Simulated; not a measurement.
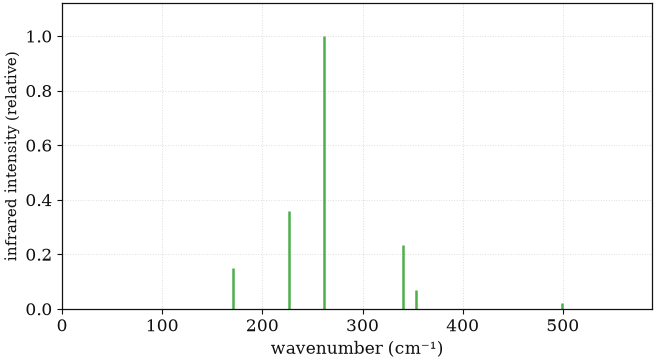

Computed with an electronic-structure code: infrared-active and silent optical phonons at the zone centre of an insulator with atoms at rest in the given cell, intensity summed over the level, zero macroscopic field, imaginary frequencies are negative; PAW. Level: PBE, no spin polarisation.

- wave cutoff: 420 eV
- k mesh: 12×12×12
- occupations: fixed
- pressure: 0 GPa

Starting cell:
```cif
data_structure
_symmetry_space_group_name_H-M 'P 1'
_symmetry_Int_Tables_number 1
_cell_length_a 6.7989
_cell_length_b 6.7989
_cell_length_c 6.7989
_cell_angle_alpha 154.088
_cell_angle_beta 154.088
_cell_angle_gamma 36.972
_cell_volume 59.93
loop_
_atom_site_label
_atom_site_type_symbol
_atom_site_fract_x
_atom_site_fract_y
_atom_site_fract_z
_atom_site_occupancy
Mg1 Mg 0.00000 0.00000 0.00000 1
Zn1 Zn 0.66734 0.66734 0.00000 1
Zn2 Zn 0.33266 0.33266 0.00000 1
O1 O 0.83461 0.83461 0.00000 1
O2 O 0.50000 0.50000 0.00000 1
O3 O 0.16539 0.16539 0.00000 1
```

Figure. Infrared spectrum of the zone-centre phonons for MgZn₂O₃, space group I4/mmm (No. 139) (cell built by us, not taken from a database). The spectrum is scaled to its strongest line. These are zero-field (TO) frequencies; inactive modes don't show.

The strongest infrared line is at 261.6 cm⁻¹, followed by 226.5 (36 % of it), 340.4 (23 % of it) and 170.7 (15 % of it).

Input of the run:
```
crystal:
  lattice:
    - [-1.5243550121, 1.5243550121, 6.4480899951]
    - [1.5243550121, -1.5243550121, 6.4480899951]
    - [1.5243550121, 1.5243550121, -6.4480899951]
  atoms:
    - { symbol: Mg, position: [0.0, 0.0, 0.0] }
    - { symbol: Zn, position: [0.6673431872, 0.6673431872, 0.0] }
    - { symbol: Zn, position: [0.3326568128, 0.3326568128, 0.0] }
    - { symbol: O, position: [0.8346136688, 0.8346136688, 0.0] }
    - { symbol: O, position: [0.5, 0.5, 0.0] }
    - { symbol: O, position: [0.1653863312, 0.1653863312, 0.0] }
basis:
  ecutwfc: 420
kpoints:
  mp_grid: { grid: [12, 12, 12] }
hamiltonian:
  xc: pbe
scf:
  occupations: { method: fixed }
output:
  eigenvalues: true
phonons:
  method: dfpt
  dielectric: true
  rigid_motions: translations
  eigenvectors: true
```

Command:
```bash
dft run input.yaml --threads 4 --pin off --max-ram 8192MiB --backend cpu --events-out ev --progress --plain --runs-dir out
```

A run of the PBE phonon calculation behind this needed 8.3 min (wall time) on 4 threads of Intel Xeon 6975P-C (Granite Rapids), with a peak memory of 3.9 GiB. The host was shared with other jobs. The program was a development build.
